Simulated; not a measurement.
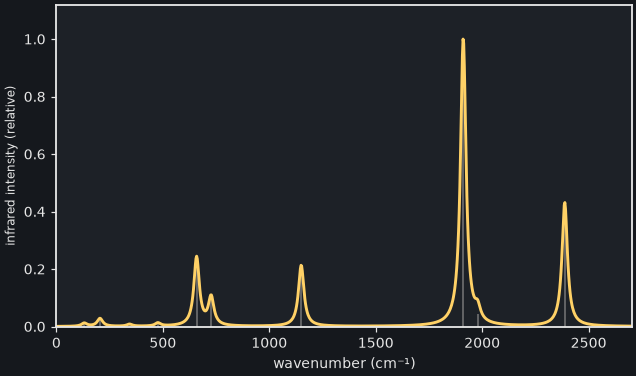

The figure shows the infrared spectrum of the zone-centre phonons for BeH₂, space group Ia-3 (No. 206) (cell built by us, not taken from a database). Lines are broadened by Lorentzians of 31 cm⁻¹ full width; the spectrum is scaled to its strongest line. These are zero-field (TO) frequencies; inactive modes don't show.

The given structure:
```cif
data_structure
_symmetry_space_group_name_H-M 'P 1'
_symmetry_Int_Tables_number 1
_cell_length_a 6.3223
_cell_length_b 6.3223
_cell_length_c 6.3223
_cell_angle_alpha 109.471
_cell_angle_beta 109.471
_cell_angle_gamma 109.471
_cell_volume 194.54
loop_
_atom_site_label
_atom_site_type_symbol
_atom_site_fract_x
_atom_site_fract_y
_atom_site_fract_z
_atom_site_occupancy
Be1 Be 0.21938 0.21938 0.21938 1
Be2 Be 0.50000 0.00000 0.28062 1
Be3 Be 0.28062 0.50000 0.00000 1
Be4 Be 0.00000 0.28062 0.50000 1
Be5 Be 0.78062 0.78062 0.78062 1
Be6 Be 0.50000 0.00000 0.71938 1
Be7 Be 0.71938 0.50000 0.00000 1
Be8 Be 0.00000 0.71938 0.50000 1
H1 H 0.44469 0.19469 0.25000 1
H2 H 0.25000 0.44469 0.19469 1
H3 H 0.19469 0.25000 0.44469 1
H4 H 0.00000 0.00000 0.00000 1
H5 H 0.30531 0.75000 0.05531 1
H6 H 0.75000 0.05531 0.30531 1
H7 H 0.50000 0.00000 0.50000 1
H8 H 0.05531 0.30531 0.75000 1
H9 H 0.50000 0.50000 0.00000 1
H10 H 0.00000 0.50000 0.50000 1
H11 H 0.55531 0.80531 0.75000 1
H12 H 0.75000 0.55531 0.80531 1
H13 H 0.80531 0.75000 0.55531 1
H14 H 0.69469 0.25000 0.94469 1
H15 H 0.25000 0.94469 0.69469 1
H16 H 0.94469 0.69469 0.25000 1
```

Calculation: infrared-active and silent optical phonons at the zone centre of an insulator with atoms at rest in the given cell, intensity summed over the level, zero macroscopic field, imaginary frequencies are negative; PAW. Level: PBE, no spin polarisation.

```
    setting   value
wave cutoff  420 eV
     k mesh   6×6×6
occupations   fixed
   pressure   0 GPa
```

### Which are the strongest infrared lines?

The strongest infrared line is at 1911.1 cm⁻¹, followed by 2387.8 (43 % of it), 658.6 (24 % of it) and 1150.0 (21 % of it).

Run time: the PBE phonon run behind this took 4.2 min on one thread of AMD EPYC 9R14 (Zen 4), with a peak memory of 1.5 GiB. The command was `dft run input.yaml --threads 1 --pin off --max-ram 2560MiB --backend cpu --events-out ev --progress --plain --runs-dir out`. The host was shared, so the time is rough. The program was a development build.
